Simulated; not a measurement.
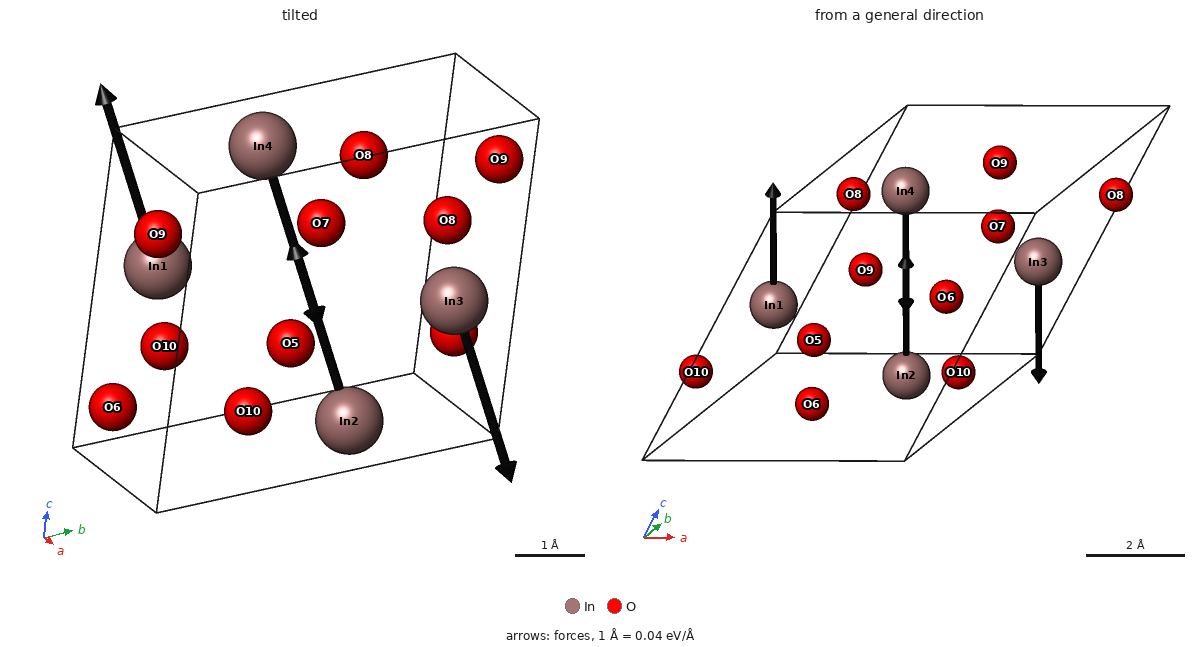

This spheres-only model is shown slightly off an axis and from a general direction. One cell (the run's own, in a reduced setting) is framed, with atoms on its boundary repeated. The arrows are the computed forces on the atoms.

System: In2O3. Theory: DFT, PBE, plane waves, PAW. Numerical settings: cutoff 420 eV, k-points about 0.23 Å⁻¹ apart, Fermi-Dirac smearing of 0.02 eV, no spin polarisation.

### Is the structure at rest?

No. The atoms still feel forces of up to about 0.096 eV/Å, above a usual threshold of 0.01 to 0.03 eV/Å.

### On which atom is the force largest?

All In atoms, about 0.096 eV/Å.

The model was built from a structure type filled with these elements by a generator (whether the compound takes this form wasn't checked). The cell was then strained or its atoms displaced on purpose. It was run through an electronic-structure code as a DFT input.

The PBE single point behind this (10 atoms in its input) needed 5.7 s (wall time) on 2 threads of AMD EPYC 7R13 (Zen 3), with a peak memory of 0.62 GiB. The host was shared, so the time is rough. The program was a development build.
